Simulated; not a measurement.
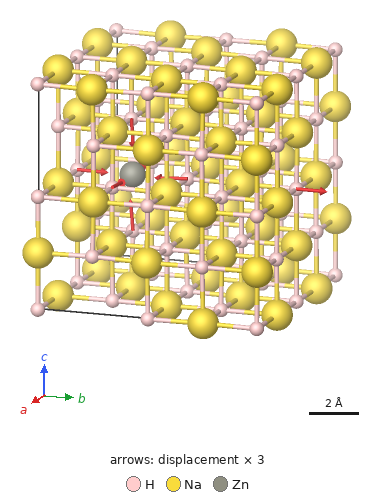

This is a relaxation of a defect cell of composition H₃₂Na₃₁Zn (cell charge +1). The starting structure is drawn; red arrows show the displacements, magnified 3 times.

Style: ball-and-stick. Shown: the cell of the calculation (origin shifted), slightly off an axis.

Method: DFT, PBEsol, PAW, plane waves. (plane-wave cutoff 420 eV; k-point mesh 1 × 1 × 1; mesh shifted by (0.25, 0.25, 0.25); no spin polarisation; atoms relaxed in a fixed cell; force threshold 0.03 eV/Å; at most 80 steps)

Question: What did the optimiser do to the structure, and how much energy did it gain?

Answer: The energy falls by 1.591 eV per cell of the calculation in 5 geometry steps. Largest force component: 0.96 eV/Å at the start, 0.0072 eV/Å at the end. The largest moves, 0.49 Å, are those of H atoms. Largest moves by element: H 0.49 Å, Na 0.08 Å, Zn 0.03 Å. The lattice vectors keep their values. Near-neighbour distances that change, for instance: H–Na 2.350 → 2.853 Å, H–Zn 2.440 → 1.950 Å, H–Zn 2.423 → 1.940 Å, H–Zn 2.398 → 1.939 Å. Among the angles between lasting bonds that change: H–Na–H 91.1° → 69.7°, H–Na–H 90.6° → 69.4°, H–Na–H 90.2° → 69.5°. The run took 28 s on 7 threads of Arm Neoverse-V2, peak memory 1.6 GiB.

Limits of the set-up: the cell is charged, on a uniform background, and energies carry no finite-size correction.
